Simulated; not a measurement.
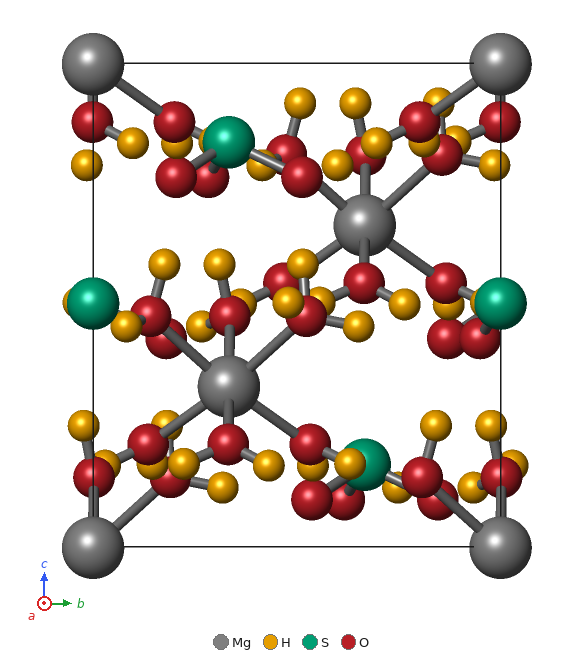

Figure: ball-and-stick view along the a axis. Thin lines show the conventional unit cell, with boundary atoms drawn in all their periodic places.

Lattice: a = 8.838 Å, b = 8.838 Å, c = 9.083 Å, α = 90.00°, β = 90.00°, γ = 120.00°.

The composition is MgH₁₂SO₉.

> Which of the Bravais lattices applies?

Rhombohedral (trigonal R) lattice; the crystal system is trigonal.

> To which atoms is each Mg bonded?

Six O in a distorted octahedral arrangement at about 2.1 Å.

> What does the coordination shell of S look like?

Each S has three O in a trigonal pyramidal arrangement at about 1.6 Å.

> What is the dimensionality of the bonded network?

The bonds build separate MgH12O6 and SO3 groups.

The initial geometry was a structure as deposited in the Crystallography Open Database. Earlier steps of the study may have refined or changed the cell and positions. The program was used for an electronic-structure calculation on it.

Cost: the run behind this (23 atoms in its input) needed 96 s of wall time on one thread of Intel Xeon Platinum 8488C (Sapphire Rapids). The host was shared, so the time is rough. The program was a development build.
